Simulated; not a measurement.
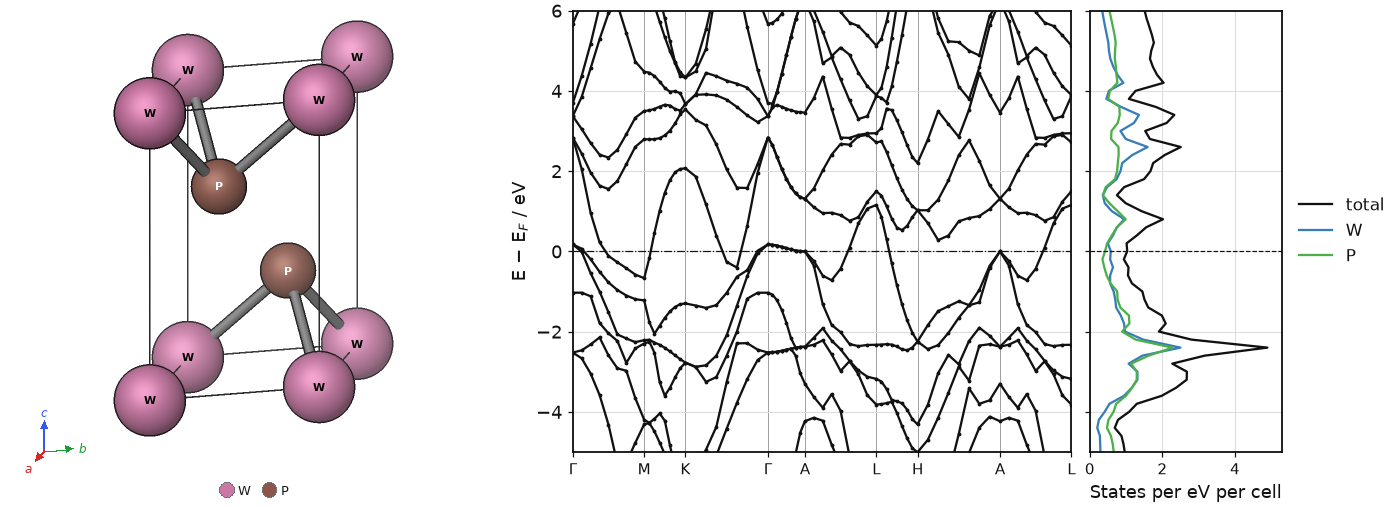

What does this figure show?

Band structure and density of states of P₂W, space group P-3m1 (No. 164), 3 atoms in the cell, beside the structure. Method: DFT, PBE, all-electron LAPW, scalar-relativistic, no spin polarisation, 12×12×7 k mesh. Energies are counted from the Fermi level. The path runs straight from each named point to the next. The partial curves are projected on atomic shells.

A metal: 3 bands cross the Fermi level along this path. At H the nearest levels lie 2.25 eV below and 1.02 eV above the Fermi level. The density of states at the Fermi level is about 0.99 per eV and cell (mean within 0.25 eV), or 0.33 per atom. By projected weight, the states within 0.3 eV of the Fermi level are W (55 %) and P (45 %).

Spin-orbit coupling is left out, which matters for W.

Time and hardware: the run behind this (3 atoms in its input) took 55 s of wall time on one thread (processor not recorded). The program was a development build.
